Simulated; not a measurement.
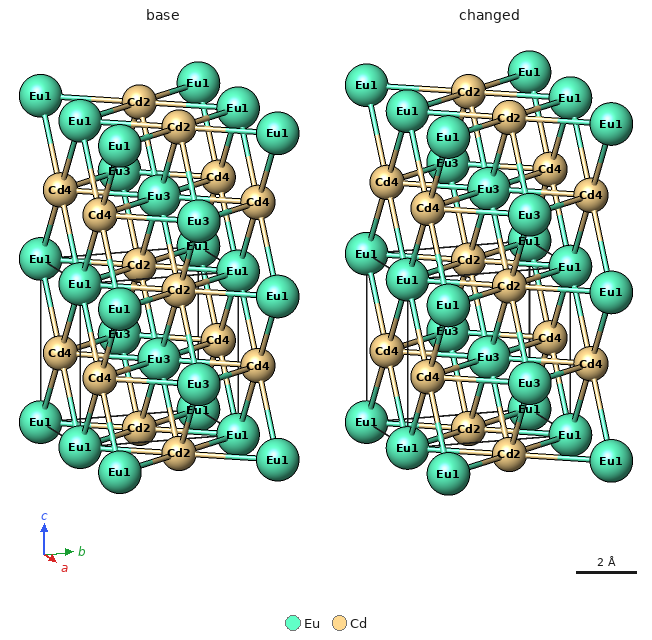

Left: solid EuCd (built on the CsCl type). Right: the same structure after one change, at the same scale. Style: ball-and-stick. Shown: the reduced cell, repeated 2 × 1 × 2 with one cell outlined, slightly off an axis. Lengths and directions refer to the drawn axes.

The calculation used DFT PBE+U, scalar-relativistic, plane waves, PAW. Set-up: plane-wave cutoff 420 eV; k-point mesh 8 × 8 × 4; occupations gaussian; smearing width 0.05 eV; U Eu 6.0 eV; collinear spin.

What distinguishes the right structure from the left one?

The volume is changed by +10.0 %. The atoms are relaxed in that cell.

What does the change do?

It costs 23.2 meV per atom. The pressure goes from 0.0 to −2.2 GPa. The absolute magnetisation per cell goes from 14.71 to 14.70 μB (net moment 0.00 and 0.00 μB). The drawn cell changes as follows: a 3.986 → 4.115 Å (+3.2 %), b = c 5.637 → 5.819 Å (+3.2 %); the volume changes by +10.0 %. The atoms keep their places relative to the cell (all moves are under 0.005 Å). Near-neighbour distances before and after: Cd–Eu 3.452 → 3.563 Å. The space group stays Pm-3m (No. 221).

Timing: of two timed runs behind this (PBE+U fixed-volume relaxation; inputs of 4 atoms), the shorter took 32 s of wall time and the longer 35 s, on 2 threads of Arm Neoverse V2. Launch command: `dft run input.yaml --threads 2 --pin off --max-ram 2662MiB --backend cpu --events-out ev --progress --plain --runs-dir out`. The hosts were shared with other jobs. The program was a development build.
